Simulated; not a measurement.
## Photoemission of Si(111) with SH on 50 % of the top atoms and H on the rest

Aim: core-level components, unfolded bands and work function of Si(111) with SH on 50 % of the top atoms and H on the rest.

Program: an electronic-structure code. Level of theory: DFT, PBE, plane-wave PAW, scalar-relativistic; PAW set soft_1. Results are calculated unless marked as measured.

## Step 1: The starting structure

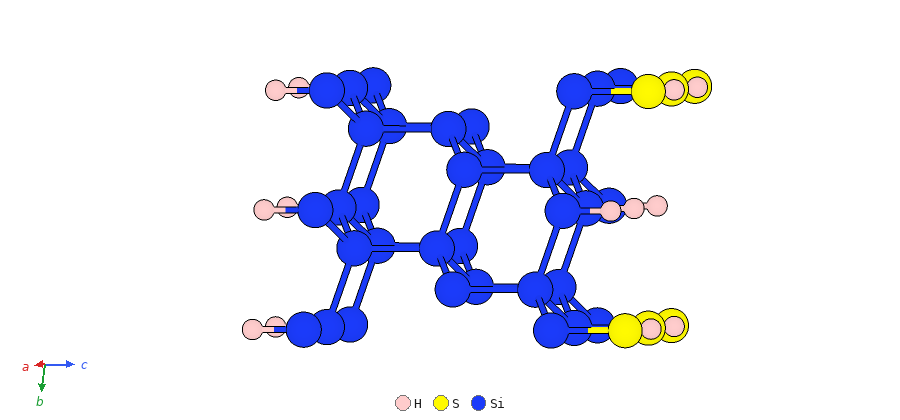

Start, viewed from the side, with the c axis across the page; hydrogen pink, sulfur yellow, silicon blue. Some periodic images of atoms are drawn too.

The cell holds 34 atoms: 8 H, 2 S and 24 Si. Its edges and angles: a = 7.679 Å, b = 7.679 Å, c = 24.924 Å, α = 90.0°, β = 90.0°, γ = 60.0°. It derives from Si. How the cell was made: terminated face; group: SH; share of top atoms: 0.5; rest: H; oxygen in back bonds: 0; lower face: H. Regions: ad, 6 atoms (2 S and 4 H); L1, 4 atoms (4 Si); L2, 4 atoms (4 Si); L3, 4 atoms (4 Si); mid, 4 atoms (4 Si); rest, 12 atoms (8 Si and 4 H). Vacuum lies along c.

## Step 2: Relaxing the atoms

The cut or typed positions aren't at rest, and spectra shift with geometry, so the relaxation comes first. 12 atoms are held to stand for the bulk. A dipole correction cancels the field between unlike faces.

Input file input.yaml:

```yaml
crystal:
  lattice:
    - [7.6791796437, 0.0, 0.0]
    - [3.8395898218, 6.6503646517, 0.0]
    - [0.0, 0.0, 24.9237769138]
  atoms:
    - { symbol: H, position: [0.169288916, 0.0, 0.719143691] }
    - { symbol: H, position: [0.669288916, 0.0, 0.719143691] }
    - { symbol: S, position: [0.0, 0.0, 0.707106992] }
    - { symbol: S, position: [0.5, 0.0, 0.707106992] }
    - { symbol: H, position: [0.0, 0.5, 0.677416468] }
    - { symbol: H, position: [0.5, 0.5, 0.677416468] }
    - { symbol: Si, position: [0.0, 0.0, 0.622448876] }
    - { symbol: Si, position: [0.5, 0.0, 0.622448876] }
    - { symbol: Si, position: [0.0, 0.5, 0.622448876] }
    - { symbol: Si, position: [0.5, 0.5, 0.622448876] }
    - { symbol: Si, position: [0.833333333, 0.333333333, 0.591002879] }
    - { symbol: Si, position: [0.333333333, 0.333333333, 0.591002879] }
    - { symbol: Si, position: [0.833333333, 0.833333333, 0.591002879] }
    - { symbol: Si, position: [0.333333333, 0.833333333, 0.591002879] }
    - { symbol: Si, position: [0.833333333, 0.333333333, 0.496664891] }
    - { symbol: Si, position: [0.333333333, 0.333333333, 0.496664891] }
    - { symbol: Si, position: [0.833333333, 0.833333333, 0.496664891] }
    - { symbol: Si, position: [0.333333333, 0.833333333, 0.496664891] }
    - { symbol: Si, position: [0.166666667, 0.166666667, 0.465218895] }
    - { symbol: Si, position: [0.666666667, 0.166666667, 0.465218895] }
    - { symbol: Si, position: [0.166666667, 0.666666667, 0.465218895] }
    - { symbol: Si, position: [0.666666667, 0.666666667, 0.465218895] }
    - { symbol: Si, position: [0.166666667, 0.166666667, 0.370880907] }
    - { symbol: Si, position: [0.666666667, 0.166666667, 0.370880907] }
    - { symbol: Si, position: [0.166666667, 0.666666667, 0.370880907] }
    - { symbol: Si, position: [0.666666667, 0.666666667, 0.370880907] }
    - { symbol: Si, position: [0.0, 0.0, 0.339434911] }
    - { symbol: Si, position: [0.5, 0.0, 0.339434911] }
    - { symbol: Si, position: [0.0, 0.5, 0.339434911] }
    - { symbol: Si, position: [0.5, 0.5, 0.339434911] }
    - { symbol: H, position: [0.0, 0.0, 0.280856309] }
    - { symbol: H, position: [0.5, 0.0, 0.280856309] }
    - { symbol: H, position: [0.0, 0.5, 0.280856309] }
    - { symbol: H, position: [0.5, 0.5, 0.280856309] }
kpoints:
  mp_grid: { grid: [3, 3, 1] }
scf:
  occupations: { method: fermi_dirac, width: 0.02 }
  n_extra_bands: 24
hamiltonian:
  xc: pbe
  pseudopotentials: { kind: paw, paw: { folder: soft_1 } }
output:
  forces: true
  write_potential: true
  volumetric_format: []
efield:
  axis: 3
  dipole_correction: true
relax:
  f_tol: 0.03
  max_steps: 70
  constraints: [{ sites: [22, 23, 24, 25, 26, 27, 28, 29, 30, 31, 32, 33] }]
```

Command:

```
$ dft run input.yaml --threads 4 --pin off --max-ram 11264MiB --backend cpu --events-out ev --progress --plain --runs-dir out
```

Numbers of over 12 decimals in the logs are rounded to 6 here.

Output:

```text
scf.n_extra_bands = 24 over 58 filled bands (N_el = 116.0): the run solves 82 bands
Engine: dft, x86_64-unknown-linux-gnu
Pseudopotentials: kind: paw
Pseudopotential: H, paw, valence charge 1, recommended cutoff 420 eV (normal), soft_1/H.paw
Pseudopotential: S, paw, valence charge 6, recommended cutoff 420 eV (normal), soft_1/S.paw
Pseudopotential: Si, paw, valence charge 4, recommended cutoff 420 eV (normal), soft_1/Si.paw
Functional definition: PBE
  parameter kappa = 0.804
  parameter beta = 0.066725
  exchange = pbe_x(kappa = kappa, mu = beta*pi^2/3)
  correlation = pbe_c(beta = beta)
Crystal: 34 atoms, lattice volume = 1272.841 Å³
Basis set: ecut = 420 eV, 24809 PW (Γ), exchange–correlation on 108×108×360 points (8 copies of the dense FFT grid, shifted against one another)
Bands: 82, of which v1, the nominal top of the filled ones, is band 58 counted from 1 (57 counted from 0)
Symmetry: 2 space group operations
Space group: P1 (ITA 1), of the structure as read, at distance tolerance 1.1e-4 Å
k-points: 5 of 9 (time reversal used)
Non-local potential: H, projectors of the file, l = 0: 2, l = 1: 1
Non-local potential: S, projectors of the file, l = 0: 2, l = 1: 2, l = 2: 1
Non-local potential: Si, projectors of the file, l = 0: 2, l = 1: 2, l = 2: 1
PAW form: soft (Blöchl's): semilocal exchange-correlation on the pseudo side does not see the compensation charge
PAW one-centre angular grid: H, 110 points (default); XC on 64 Gauss nodes
PAW one-centre angular grid: S, 110 points (default); XC on 64 Gauss nodes
PAW one-centre angular grid: Si, 110 points (default); XC on 64 Gauss nodes
Initial density: superposition of atomic densities (neutral atoms: chi_scale 0, normalization atom)
Initial wavefunctions: pseudopotential atomic-orbital guess
Functional: x = pbe(κ = 0.804, μ = 0.219515), c = pbe(β = 0.066725)
SCF iter   1: F=—  HF=-17195.401289 eV  |F-HF|=—  |Δ(HF+E_count)|=         —  Δρ=3.92e-2  dr2=1.73e1  ethr=3.10e-3  p=0.000 e·Å  D=7.18e-7 V/Å  ΔV_dip=-0.00 eV  dr2_dipole=7.97e-3  V_vac-E_F(+/−)=6.30/6.30 eV  ⟨swp⟩=10.4  Hψ=2782  notcnv=0  defer=14
efield: sawtooth ramp at fractional position 0.9500 (placed from the atoms, in the widest stretch of the axis that holds none; the zero of the levels goes with the place), width 0.1000; the density the first Hamiltonian is built on has a dipole p = 0.000 e·Å; the dipole correction subtracts the counter field D = 7.18e-7 V/Å, which shifts the + side's vacuum level by -0.00 eV against the − side's; the planar-averaged density in the ramp window peaks in size at 1.4e-6 e/Å³
preconditioner: auto → Resta (q_TF=auto, 1.830 Å⁻¹)  ε∞=2.8  [insulator: Δε(μ)=1.372 eV  Ē_g=8.371 eV  σ=0.020 eV  W_gap=1.00  n_scr=134 (ndim 8)  ℏωp=11.2 eV  f_vac=0.468  D(μ)=0.00/eV (n_scr^D=0)  ε∞_Penn≈2.8  vacuum switching on, ρ_ref=5.1e-3 e/Å³]
SCF iter   2: F=—  HF=-17191.595381 eV  |F-HF|=—  |Δ(HF+E_count)|=    3.81e0  Δρ=1.94e-2  dr2=4.57e0  ethr=3.10e-3  p=0.065 e·Å  D=9.29e-3 V/Å  ΔV_dip=-0.23 eV  dr2_dipole=4.62e-3  V_vac-E_F(+/−)=5.44/5.67 eV  ⟨swp⟩=3.0  Hψ=754  notcnv=0  defer=82
SCF iter   3: F=—  HF=-17190.472740 eV  |F-HF|=—  |Δ(HF+E_count)|=    1.12e0  Δρ=2.22e-3  dr2=3.62e-1  ethr=3.10e-3  p=-0.122 e·Å  D=-1.74e-2 V/Å  ΔV_dip=0.43 eV  dr2_dipole=5.05e-2  V_vac-E_F(+/−)=4.44/4.00 eV  ⟨swp⟩=3.6  Hψ=710  notcnv=0  defer=80
SCF iter   4: F=—  HF=-17190.445753 eV  |F-HF|=—  |Δ(HF+E_count)|=   2.70e-2  Δρ=1.22e-3  dr2=5.70e-2  ethr=3.12e-4  p=0.013 e·Å  D=1.90e-3 V/Å  ΔV_dip=-0.05 eV  dr2_dipole=2.43e-2  V_vac-E_F(+/−)=4.37/4.41 eV  ⟨swp⟩=4.4  Hψ=666  notcnv=0  defer=84
SCF iter   5: F=—  HF=-17190.452514 eV  |F-HF|=—  |Δ(HF+E_count)|=   6.76e-3  Δρ=6.01e-4  dr2=2.77e-2  ethr=4.92e-5  p=-0.091 e·Å  D=-1.29e-2 V/Å  ΔV_dip=0.32 eV  dr2_dipole=6.53e-3  V_vac-E_F(+/−)=4.52/4.20 eV  ⟨swp⟩=5.2  Hψ=656  notcnv=0  defer=78
SCF iter   6: F=—  HF=-17190.450555 eV  |F-HF|=—  |Δ(HF+E_count)|=   1.96e-3  Δρ=2.14e-4  dr2=1.08e-3  ethr=2.39e-5  p=-0.067 e·Å  D=-9.57e-3 V/Å  ΔV_dip=0.24 eV  dr2_dipole=7.67e-5  V_vac-E_F(+/−)=4.42/4.18 eV  ⟨swp⟩=3.4  Hψ=542  notcnv=0  defer=78
SCF iter   7: F=—  HF=-17190.450795 eV  |F-HF|=—  |Δ(HF+E_count)|=   2.40e-4  Δρ=6.60e-5  dr2=1.07e-4  ethr=9.30e-7  p=-0.067 e·Å  D=-9.56e-3 V/Å  ΔV_dip=0.24 eV  dr2_dipole=7.10e-6  V_vac-E_F(+/−)=4.41/4.17 eV  ⟨swp⟩=2.0  Hψ=692  notcnv=0  defer=78
SCF iter   8: F=-17190.450870 eV  HF=-17190.450868 eV  |F-HF|=2.21e-6  |Δ(HF+E_count)|=   7.32e-5  Δρ=1.72e-5  dr2=4.32e-6  ethr=1.94e-8  p=-0.067 e·Å  D=-9.52e-3 V/Å  ΔV_dip=0.24 eV  dr2_dipole=8.05e-8  V_vac-E_F(+/−)=4.40/4.16 eV  ⟨swp⟩=12.0  Hψ=3981  notcnv=0
SCF 1 converged in 8 iterations: F = -17190.450870 eV  dr2 = 4.32e-6
  greatest PAW one-centre occupation: 0.856 electrons in one spin orbital (limit 2), on the S atom at site 3 (counted from 0), in its partial waves of l = 0
relax step   1: F+E_penalty+E_count = -17190.45087017 eV  Δ(F+E_penalty+E_count) = +0.000e0 eV  max|allowed force component| = 2.852e0 eV/Å  Δτ_max = 0.0000 Å  (8 SCF iters, dr2 threshold 2.25e-5 eV, accepted)
Initial density: handed on by an earlier stage of this run
Initial wavefunctions: those handed on with the density
iter 1 solved again at ethr=2.17e-4 eV; its pass at ethr=3.10e-3 eV (dr2=2.52e-1 eV) is discarded
SCF iter   1: F=—  HF=-17190.888783 eV  |F-HF|=—  |Δ(HF+E_count)|=         —  Δρ=5.96e-3  dr2=2.55e-1  ethr=2.17e-4  p=-0.067 e·Å  D=-9.52e-3 V/Å  ΔV_dip=0.24 eV  dr2_dipole=2.57e-3  V_vac-E_F(+/−)=4.36/4.13 eV  ⟨swp⟩=2.4  Hψ=1772  notcnv=0  defer=79
efield: sawtooth ramp at fractional position 0.9500 (handed on by an earlier solve), width 0.1000; the density the first Hamiltonian is built on has a dipole p = -0.067 e·Å; the dipole correction subtracts the counter field D = -9.52e-3 V/Å, which shifts the + side's vacuum level by +0.24 eV against the − side's; the planar-averaged density in the ramp window peaks in size at 1.7e-6 e/Å³
preconditioner: auto → Resta (q_TF=auto, 1.830 Å⁻¹)  ε∞=2.9  [insulator: Δε(μ)=1.060 eV  Ē_g=8.106 eV  σ=0.020 eV  W_gap=1.00  n_scr=134 (ndim 8)  ℏωp=11.2 eV  f_vac=0.489  D(μ)=0.00/eV (n_scr^D=0)  ε∞_Penn≈2.9  vacuum switching on, ρ_ref=4.8e-3 e/Å³]
SCF iter   2: F=—  HF=-17190.858317 eV  |F-HF|=—  |Δ(HF+E_count)|=   3.05e-2  Δρ=3.05e-3  dr2=6.57e-2  ethr=2.17e-4  p=-0.104 e·Å  D=-1.48e-2 V/Å  ΔV_dip=0.37 eV  dr2_dipole=3.07e-5  V_vac-E_F(+/−)=4.47/4.11 eV  ⟨swp⟩=1.4  Hψ=333  notcnv=0  defer=79
[...]
SCF iter   5: F=—  HF=-17191.025991 eV  |F-HF|=—  |Δ(HF+E_count)|=   1.02e-6  Δρ=6.17e-6  dr2=1.59e-6  ethr=1.10e-8  p=-0.109 e·Å  D=-1.55e-2 V/Å  ΔV_dip=0.39 eV  dr2_dipole=7.75e-8  V_vac-E_F(+/−)=4.50/4.12 eV  ⟨swp⟩=2.0  Hψ=414  notcnv=0  defer=78
SCF iter   6: F=—  HF=-17191.025991 eV  |F-HF|=—  |Δ(HF+E_count)|=   1.40e-7  Δρ=2.56e-6  dr2=2.28e-7  ethr=1.37e-9  p=-0.109 e·Å  D=-1.55e-2 V/Å  ΔV_dip=0.39 eV  dr2_dipole=6.43e-9  V_vac-E_F(+/−)=4.50/4.12 eV  ⟨swp⟩=2.0  Hψ=509  notcnv=0  defer=78
SCF iter   7: F=-17191.025991 eV  HF=-17191.025991 eV  |F-HF|=1.63e-8  |Δ(HF+E_count)|=   3.94e-8  Δρ=1.20e-6  dr2=2.74e-8  ethr=8.62e-11  p=-0.109 e·Å  D=-1.55e-2 V/Å  ΔV_dip=0.39 eV  dr2_dipole=4.30e-10  V_vac-E_F(+/−)=4.50/4.12 eV  ⟨swp⟩=10.2  Hψ=2936  notcnv=0
SCF 8 converged in 7 iterations: F = -17191.025991 eV  dr2 = 2.74e-8
relax step   8: F+E_penalty+E_count = -17191.02599119 eV  Δ(F+E_penalty+E_count) = -2.991e-4 eV  max|allowed force component| = 1.934e-2 eV/Å  Δτ_max = 0.0330 Å  (7 SCF iters, accepted)
NSCF: frozen V_eff on 5 k-points
the band table was solved once a step of the walk had ended and its energy, with any forces and stress, was formed, with the checks that follow a solve (3104 applications of the Hamiltonian). They found nothing against the state; the energy, forces and stress were not computed again (output.eigenvalues in the input reference)
WARN: The output density's exchange-correlation potential varies sharply where the density is thin. Do not read a vacuum level from v_tot or v_xc, or from such a field of the output density. On a cell that repeats whose density bears no net charge and no dipole along the vacuum's axis use v_es (v_loc + v_h of the components); under efield.dipole_correction with no amplitude use v_es + v_field, which holds any externa [...]
SCF converged after 7 iterations
Free energy (F): -17191.025991 eV
Harris-Foulkes:  -17191.025991 eV  (|F-HF|=1.63e-8)
Internal energy: -17191.025991 eV  (E = F + TS)
E sigma→0 (E₀):  -17191.025991 eV
Fermi energy:    0.281677 eV
Dipole field:    D = -0.015450 V/Å  (p = -0.108678 e·Å, saw-weighted, corrected)
Work function:   Φ+ = 4.5019 eV   Φ− = 4.1169 eV
Levels:          The Fermi level and band energies are counted from a zero that moves with the ramp; work functions are not
--- Per-component energies (eV) ---
  E_band       = -624.325065
  E_kinetic    = 1291.272112
  E_local      = -30533.006678  (includes V_loc(G=0)·N_el)
  E_nonlocal   = 621.381481
  E_hartree    = 14728.601374
  E_xc         = -1599.495486
  E_vxc        = -1396.745380  (∫ρ·V_xc dr)
  E_paw        = -13500.687375  (= ΣΔE_a)
  E_vpaw       = -64.687972  (= ΣTr[D̂ρ^β])
  E_aug_tail   = -0.006938  (compensation charges beyond the density's cutoff)
  E_efield     = 0.000840  (sawtooth field / dipole correction)
  E_vefield    = 0.270842  (∫n·V_field dr)
  E_ewald      = 11800.914681
  E_smearing   = -0.000000  (= −TS)
  E_closure    = -0.000000  (closes the sum)
  Σ components = -17191.025991   (vs F -17191.025991, Δ=0.00e0)
--- Forces (eV/Å), atoms counted from 1 ---
  atom   1  H     -0.01399664    -0.00767439     0.00133969
  atom   2  H     -0.01399664    -0.00767439     0.00133969
  atom   3  S      0.01933937     0.00806306    -0.00009774
  atom   4  S      0.01933937     0.00806306    -0.00009774
  atom   5  H      0.00072465    -0.00225364    -0.00241661
  atom   6  H      0.00072465    -0.00225364    -0.00241661
  atom   7  Si    -0.00493707     0.00012904    -0.00333548
  atom   8  Si    -0.00493707     0.00012904    -0.00333548
  atom   9  Si     0.00068886     0.00307923     0.00648517
  atom  10  Si     0.00068886     0.00307923     0.00648517
  atom  11  Si     0.00068357     0.00101181    -0.00781088
  atom  12  Si     0.00068357     0.00101181    -0.00781088
  atom  13  Si     0.00022675    -0.00583073     0.00712442
  atom  14  Si     0.00022675    -0.00583073     0.00712442
  atom  15  Si    -0.00037034     0.00149244     0.00089773
  atom  16  Si    -0.00037034     0.00149244     0.00089773
  atom  17  Si    -0.00118482     0.00330835    -0.00294682
  atom  18  Si    -0.00118482     0.00330835    -0.00294682
  atom  19  Si     0.00012898     0.00144269    -0.00206295
  atom  20  Si     0.00012898     0.00144269    -0.00206295
  atom  21  Si     0.00027621    -0.00229804     0.00289813
  atom  22  Si     0.00027621    -0.00229804     0.00289813
  atom  23  Si    -0.00381699    -0.00195496    -0.07054350
  atom  24  Si    -0.00381699    -0.00195496    -0.07054350
  atom  25  Si     0.00177199     0.00107654    -0.08017219
  atom  26  Si     0.00177199     0.00107654    -0.08017219
  atom  27  Si     0.00165453    -0.00057082     0.84857713
  atom  28  Si     0.00165453    -0.00057082     0.84857713
  atom  29  Si    -0.00082947     0.00081604     0.84836165
  atom  30  Si    -0.00082947     0.00081604     0.84836165
  atom  31  H     -0.00117966     0.00022992    -0.77328865
  atom  32  H     -0.00117966     0.00022992    -0.77328865
  atom  33  H      0.00081467    -0.00009157    -0.77303979
  atom  34  H      0.00081467    -0.00009157    -0.77303979
  max |Σ_I F_I| component: 6.14e-5 eV/Å
--- Band table (eV; the first three rows and the last of 5) ---
  k-point 0: bands = [... 54 lower, -0.7372, -0.6710, -0.2924, -0.2537, 0.8326, 0.8358, 0.8419, 1.3690, ... 20 higher]
  k-point 1: bands = [... 54 lower, -1.4970, -1.2827, -1.1296, -0.6604, 0.9789, 1.5621, 1.6652, 1.7410, ... 20 higher]
  k-point 2: bands = [... 54 lower, -1.4269, -1.2793, -1.1998, -0.6824, 0.9861, 1.5758, 1.6570, 1.7211, ... 20 higher]
  k-point 4: bands = [... 54 lower, -1.6625, -1.4785, -1.3948, -1.3386, 1.9469, 2.1402, 2.2661, 2.3249, ... 20 higher]
--- Relaxed structure (8 steps of the walk, 8 accepted, 0 SCFs on fresh bases) ---
  F+E_penalty+E_count = -17191.02599119 eV   max|allowed force component| = 1.934e-2 eV/Å
  atoms:
    - { symbol: H, position: [0.091659, 0.082335, 0.719746] }
    - { symbol: H, position: [0.591659, 0.082335, 0.719746] }
    - { symbol: S, position: [-0.013186, -0.014474, 0.710705] }
    - { symbol: S, position: [0.486814, -0.014474, 0.710705] }
    - { symbol: H, position: [-0.0012615, 0.499017, 0.684271] }
    - { symbol: H, position: [0.498738, 0.499017, 0.684271] }
    - { symbol: Si, position: [-0.00177466, -0.000939687, 0.623633] }
    - { symbol: Si, position: [0.498225, -0.000939687, 0.623633] }
    - { symbol: Si, position: [-0.00117359, 0.498484, 0.624046] }
    - { symbol: Si, position: [0.498826, 0.498484, 0.624046] }
    - { symbol: Si, position: [0.831510, 0.333049, 0.592601] }
    - { symbol: Si, position: [0.331510, 0.333049, 0.592601] }
    - { symbol: Si, position: [0.832292, 0.831303, 0.592458] }
    - { symbol: Si, position: [0.332292, 0.831303, 0.592458] }
    - { symbol: Si, position: [0.833303, 0.333116, 0.497748] }
    - { symbol: Si, position: [0.333303, 0.333116, 0.497748] }
    - { symbol: Si, position: [0.833486, 0.833432, 0.497573] }
    - { symbol: Si, position: [0.333486, 0.833432, 0.497573] }
    - { symbol: Si, position: [0.166507, 0.166802, 0.465612] }
    - { symbol: Si, position: [0.666507, 0.166802, 0.465612] }
    - { symbol: Si, position: [0.166957, 0.666447, 0.465582] }
    - { symbol: Si, position: [0.666957, 0.666447, 0.465582] }
    - { symbol: Si, position: [0.166667, 0.166666667, 0.370881] }
    - { symbol: Si, position: [0.666667, 0.166666667, 0.370881] }
    - { symbol: Si, position: [0.166666667, 0.666666667, 0.370881] }
    - { symbol: Si, position: [0.666666667, 0.666666667, 0.370881] }
    - { symbol: Si, position: [0.0, 0.0, 0.339435] }
    - { symbol: Si, position: [0.5, 0.0, 0.339435] }
    - { symbol: Si, position: [0.0, 0.5, 0.339435] }
    - { symbol: Si, position: [0.5, 0.5, 0.339435] }
    - { symbol: H, position: [0.0, 0.0, 0.280856309] }
    - { symbol: H, position: [0.5, 0.0, 0.280856309] }
    - { symbol: H, position: [0.0, 0.5, 0.280856309] }
    - { symbol: H, position: [0.5, 0.5, 0.280856309] }
```

The job ended after 3.6 min (4 threads of Intel Xeon at 2.50GHz (Skylake/Cascade Lake), shared host; peak memory 2.3 GiB).

Relaxation path:

| step | energy less that of the first step (eV) | largest force component (eV/Å) |
| --- | --- | --- |
| 1 | 0.0000 | 2.8516 |
| 2 | -0.4055 | 1.1016 |
| 3 | -0.5115 | 0.8126 |
| 4 | -0.5657 | 0.0659 |
| 5 | -0.5693 | 0.0551 |
| 6 | -0.5740 | 0.0197 |
| 7 | -0.5748 | 0.0183 |
| 8 | -0.5751 | 0.0193 |

The run keeps the 2 symmetry operations that it works with, so distortions that break them were not tested.

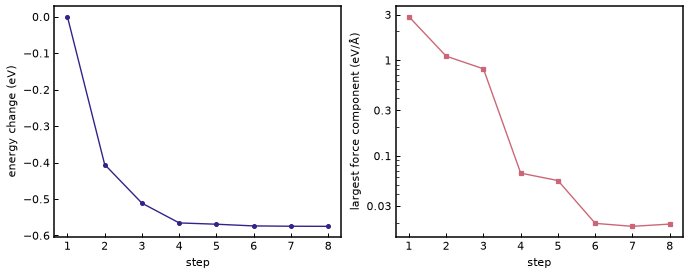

Energy and largest force along the relaxation.

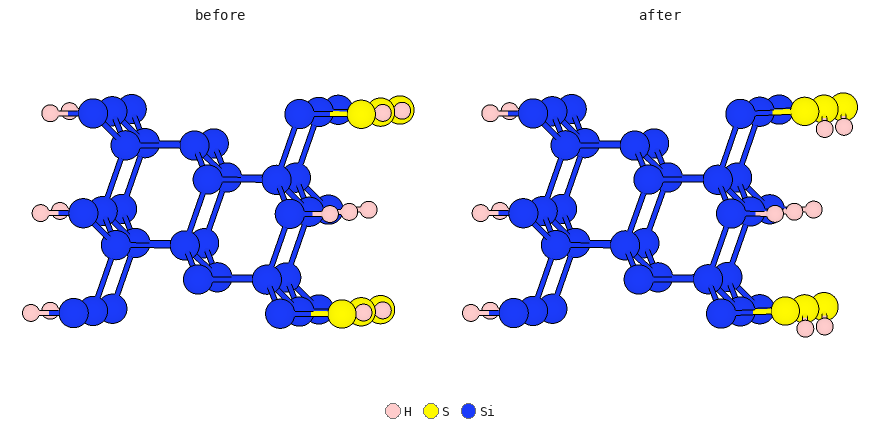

The structure before and after the relaxation, drawn at the same scale.

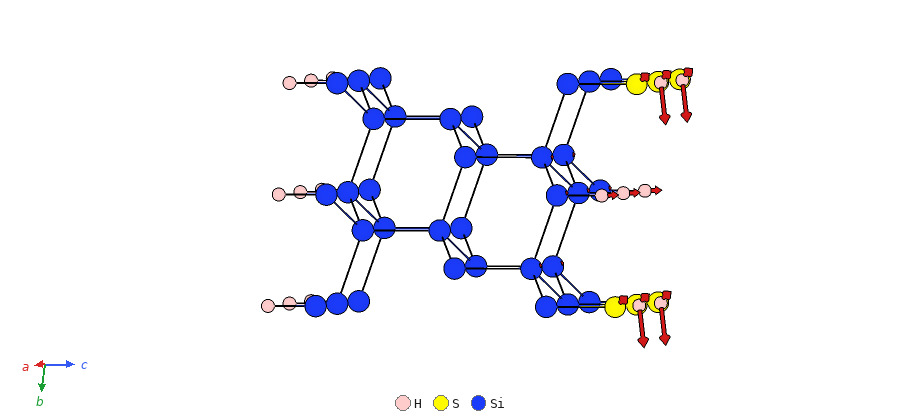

Displacements in the relaxation, exaggerated; the longest in the cell stands for 0.62 Å. Some periodic images of atoms are drawn too.

The atoms that moved most (Å):

| atom | dx | dy | dz | length |
| --- | --- | --- | --- | --- |
| H1 | -0.280 | 0.548 | 0.015 | 0.615 |
| H2 | -0.280 | 0.548 | 0.015 | 0.615 |
| S3 | -0.157 | -0.096 | 0.090 | 0.205 |
| S4 | -0.157 | -0.096 | 0.090 | 0.205 |
| H5 | -0.013 | -0.007 | 0.171 | 0.172 |
| H6 | -0.013 | -0.007 | 0.171 | 0.172 |
| Si9 | -0.015 | -0.010 | 0.040 | 0.044 |
| Si10 | -0.015 | -0.010 | 0.040 | 0.044 |

This step gave:

| Property | Result |
| --- | --- |
| free energy | -17191.0260 eV |
| Fermi energy | 0.2817 eV |
| symmetry operations | 2 |
| gap on the k-mesh | 1.086 eV |
| ionisation potential, upper face | 5.037 eV |
| upper vacuum level less the lowest empty level (Kohn–Sham affinity) | 3.951 eV |
| ionisation potential, lower face | 4.652 eV |

The relaxation ends 17 meV an atom lower, with a largest force component of 0.019 eV/Å on the free atoms.

(Part 1 of 4 ends here.)

[Logs are printed without paths, hosts, clocks, repeated set-up lines and the standing remarks that a program may print on its own settings, such as how far it seeks lower states.]

[Hosts, paths, dates, database ids (printed as entryN), source tags and the programs' standing remarks are cut or masked in the printed files.]

[Maps of the electrostatic potential energy from the program leave out the sawtooth potential of an applied field or a dipole correction, so their vacuum need not be flat; work functions include it.]
